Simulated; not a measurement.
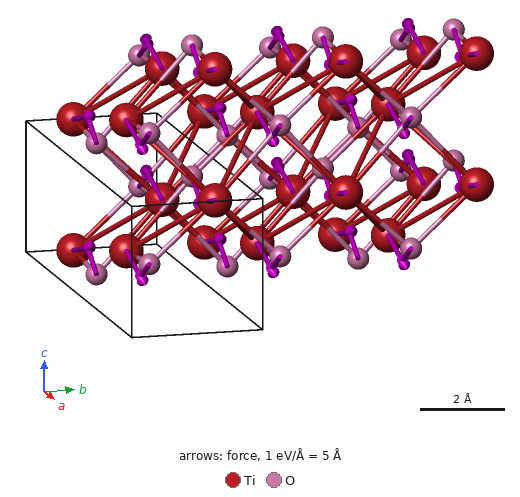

Starting geometry of a crystal of TiO (a generated structure, set up in Pnma) (coarse preliminary run) with the computed forces as purple arrows. Style: ball-and-stick. Shown: the cell of the calculation, repeated 1 × 3 × 2 with one cell outlined, slightly off an axis.

All numbers below come from an electronic-structure code, DFT PBE, scalar-relativistic, plane waves, PAW. (plane-wave cutoff 420 eV; k-point mesh 2 × 6 × 6; occupations gaussian; smearing width 0.1 eV; collinear spin; cell and atoms relaxed; force threshold 0.04 eV/Å; at most 70 steps)

> Is this structure relaxed? If not, where do the atoms go?

It isn't relaxed: the largest force vector, on Ti atoms, is 0.36 eV/Å. The final displacements have little in common with the starting forces (cosine between the two patterns 0.06). Over 8 accepted moves (10 points after the start) the energy falls by 2.752 eV per cell of the calculation. The largest force component goes from 0.35 to 0.0094 eV/Å. Pressure: −23.57 GPa at the start and 0.21 GPa at the end. The SCF was repeated twice at an unchanged geometry on a basis and grid sized afresh for the cell, which shifted the energy by 3.2 meV per cell of the calculation at most. The largest moves relative to the cell, 0.33 Å, are those of Ti atoms. By element the largest moves are Ti 0.33 Å, O 0.16 Å. Cell: a 9.689 → 10.583 Å (+9.2 %), b 3.266 → 2.826 Å (−13.5 %), c 3.236 → 3.007 Å (−7.1 %). Volume −12.2 %. Among the contacts that change: Ti–Ti 3.266 → 2.826 Å, O–Ti 2.395 → 2.074 Å, Ti–Ti 3.130 → 2.845 Å, Ti–Ti 3.236 → 3.007 Å. Among the angles between lasting bonds that change: Ti–O–Ti 95.5° → 85.9°, Ti–O–Ti 92.9° → 84.1°, Ti–O–Ti 175.2° → 168.2°. The space group (tolerance 0.01 Å) goes from Pnma (No. 62) to Cmcm (No. 63). The program noted that the starting moments weren't kept. The run took 4.4 min on 1 thread of Intel(R) Xeon(R) Platinum 8488C (Sapphire Rapids), on a shared host, peak memory 0.54 GiB.
